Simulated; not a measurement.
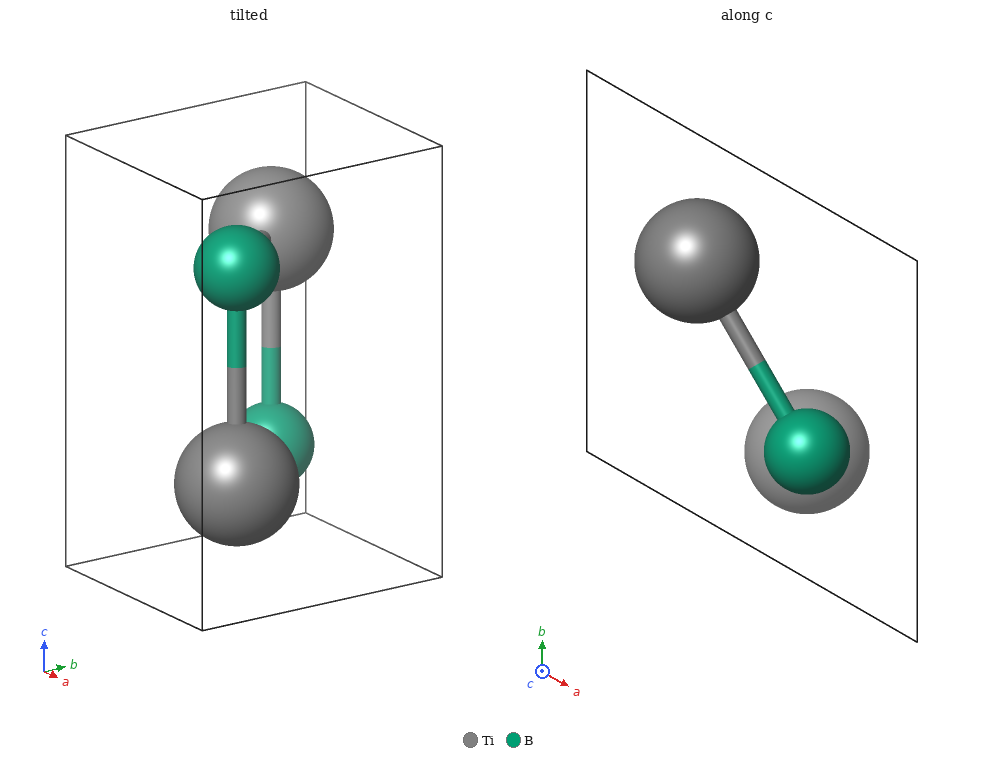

Ball-and-stick drawing of the structure, looking slightly off an axis and along the c axis. Atoms at the boundary of the conventional unit cell (the box) are drawn once for each face, edge or corner they touch. Cell: a = 3.87 Å, b = 3.87 Å, c = 4.45 Å, α = 90.00°, β = 90.00°, γ = 120.00°.

Origin of the cell: a structure type filled with these elements by a generator (whether the compound takes this form wasn't checked). Earlier steps of the study, as a rule a relaxation of our own, may have changed the cell and positions, so they can lie some per cent off the listed ones. The program was used for an electronic-structure calculation on it.

Summary of the structure:

Answer. The stoichiometry is TiB. The structure has P6_3/mmc (No. 194) symmetry and a primitive hexagonal lattice. It has 4 atoms to the cell (2 Ti, 2 B). Each Ti is bonded to five B in a trigonal bipyramidal arrangement at about 2.2 Å. The neighbours of B are five Ti in a trigonal bipyramidal arrangement at about 2.2 Å. Not all metal-metal contacts are counted. The bonds build a three-dimensional framework.

Calculation details: DFT PBE, scalar-relativistic, plane waves, PAW; 420 eV cutoff, k-grid 12×12×10, Gaussian smearing of 0.1 eV, no spin polarisation.

What is the band gap, if any?

Answer. A metal: bands cross the Fermi level.

Give the Bader charge of each element.

Answer. Ti +1.45 e; B -1.45 e.

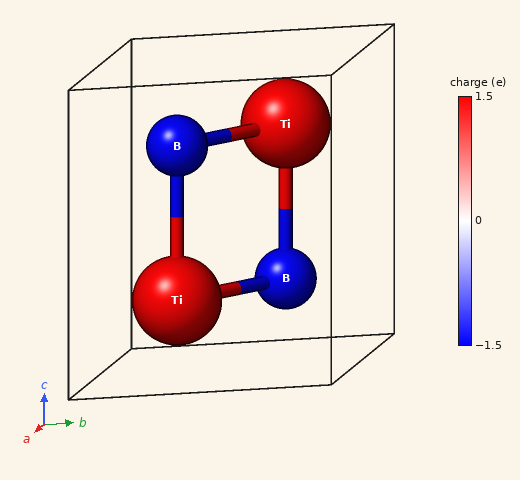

The atoms coloured by those charges. The run's cell of 4 atoms is drawn.

Can this geometry be taken as optimised?

Answer. Yes. All forces vanish to within 0.01 eV/Å. The pressure is 0.0 GPa, close to zero.

Time and hardware: the PBE single point behind this (4 atoms in its input) took 1.9 min of wall time on one thread of Intel Xeon at 2.5 GHz (Skylake/Cascade Lake), with a peak memory of 0.46 GiB. The command was `dft run input.yaml --threads 1 --pin off --max-ram 2560MiB --backend cpu --events-out ev --progress --plain --runs-dir out`. The host was shared, and the program was a development build.
